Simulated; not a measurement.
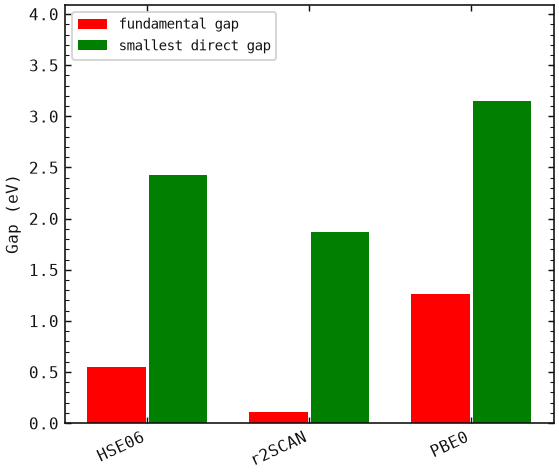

Gaps of SiC, space group P6_3/mmc, 4 atoms in the cell, h-MgO (five-fold) type, at several levels of theory on one cell (plane waves and PAW; edges over the mesh and the special points).

Question: How does the gap depend on the level, and does its kind change?

Answer: In rising order: r2SCAN 0.11 eV, HSE06 0.55 eV and PBE0 1.26 eV. It is indirect at every level.

Timing: 3 timed runs behind this (inputs of 4 atoms) took 13 s to 2.9 min of wall time each, on 2 threads (processor not recorded). The program was a development build.
